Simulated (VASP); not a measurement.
CdO (2 atoms in the cell), run with VASP.

INCAR
```
ENCUT = 520.000000
EDIFF = 1.00e-07
ALGO = Normal
METAGGA = R2SCAN
PREC = Accurate
IBRION = -1
ISIF = 2
NBANDS = 16
NSW = 0
LASPH = .TRUE.
LCHARG = .FALSE.
LWAVE = .FALSE.
LREAL = .FALSE.
NELM = 92
ISMEAR = 0
SIGMA = 2.0
```

KPOINTS
```
KPOINTS created by Atomic Simulation Environment
0
Gamma
8 8 8
0 0 0
```

POSCAR
```
Cd O
 1.0000000000000000
    -0.0000000000000000    2.5357177757246845    2.5357177757246845
     2.5357177757246845    0.0000000000000000    2.5357177757246845
     2.5357177757246845    2.5357177757246845    0.0000000000000000
 Cd  O
   1   1
Cartesian
  0.0000000000000000  0.0000000000000000 -0.0000000000000000
  1.2678588878623422  1.2678588878623422  1.2678588878623422
```

Question: Will this run converge, and how?

Answer: The run converged; it took 15 steps. The energy change comes down, with one marked jump up, by about 5 orders of magnitude, at step 6. The jump at step 6 comes where the charge density, held fixed for the first 5 steps, starts to be updated. The input holds a fault (smearing far too wide). The SCF closed all the same, which doesn't make the results meaningful for the real system.

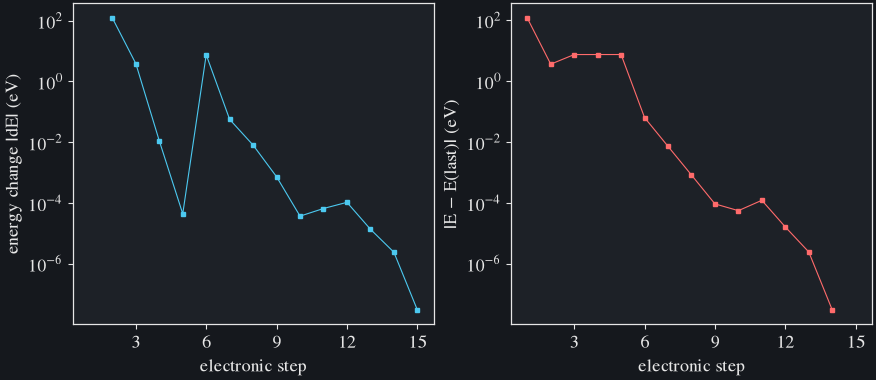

Electronic steps of a calculation: energy change |dE|, distance of the free energy from its last value.

The VASP run behind this (2 atoms in its input) took 51 s on one MPI rank of Intel Xeon Platinum 8488C. Command: `mpirun -np 1 vasp_std`. The host was shared with other jobs.
